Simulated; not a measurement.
Consider Mo3Se4.

```
Mo Se
1.0
     9.54500    0.00000    0.00000
    -4.77250    8.26621    0.00000
     0.00000    0.00000   11.43421
Mo Se
18 24
Cartesian
  -0.9013 4.2526 0.7237
  3.8712 7.0079 4.5352
  3.8712 1.4971 8.3465
  1.5403 5.3594 0.7237
  -3.2321 8.1148 4.5352
  6.3129 2.6040 8.3465
  -0.6390 6.9205 0.7237
  -0.6390 1.4097 4.5352
  4.1334 4.1651 8.3465
  0.9013 6.7691 3.0877
  0.9013 1.2583 6.8991
  5.6738 4.0137 10.7105
  -1.5404 5.6622 3.0877
  8.0046 0.1514 6.8991
  3.2322 2.9068 10.7105
  0.6391 4.1011 3.0877
  5.4115 6.8565 6.8991
  5.4115 1.3457 10.7105
  1.2259 2.7907 0.9750
  5.9984 5.5461 4.7864
  5.9983 0.0353 8.5977
  1.7428 7.9325 0.9750
  1.7427 2.4217 4.7864
  6.5153 5.1770 8.5977
  -2.9686 5.8092 0.9750
  6.5764 0.2984 4.7864
  1.8039 3.0539 8.5977
  -1.2258 8.2309 2.8365
  -1.2259 2.7201 6.6478
  3.5466 5.4755 10.4592
  -1.7428 3.0892 2.8365
  3.0298 5.8445 6.6478
  3.0297 0.3337 10.4592
  2.9686 5.2123 2.8365
  -1.8039 7.9678 6.6478
  7.7411 2.4570 10.4592
  0.0000 0.0000 2.5132
  4.7725 2.7554 6.3246
  0.0000 5.5108 10.1360
  4.7725 2.7554 1.2982
  0.0000 5.5108 5.1096
  0.0000 0.0000 8.9210
```

Space group R-3; computed without spin polarisation.

These are results of an electronic-structure code, DFT, PBE, plane-wave PAW, default files, scalar-relativistic, frozen cores, not measurements.

### Predict the valence pseudo-density and electron localisation function between the atoms.

Mo–Se (2.55 Å): ρ is about 0.48 e/Å³ halfway; the ELF is about 0.40 at the midpoint.

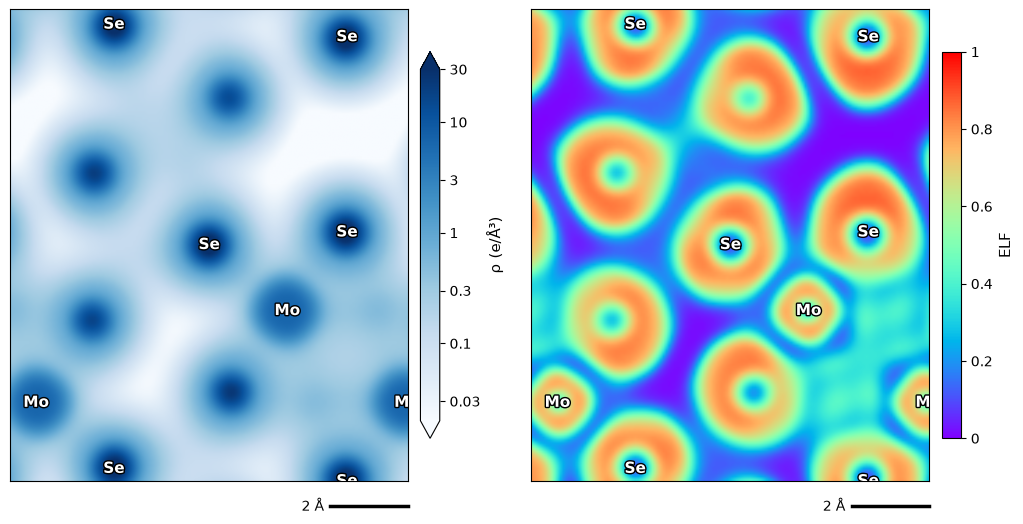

Computed valence pseudo-density and electron localisation function on the (100) plane of the conventional cell, in this order. Atoms just off the plane (Se, 0.3 Å away) can leave unmarked features too.

The run behind this (14 atoms in its input) needed 59 s of wall time on 4 threads of Intel Xeon Platinum 8488C (Sapphire Rapids), with a peak memory of 2 GiB. The command was `dft run input.yaml --threads 4 --pin off --max-ram 8192MiB --backend cpu --events-out ev --progress --plain --runs-dir out`. The host was shared with other jobs. The program was a development build.
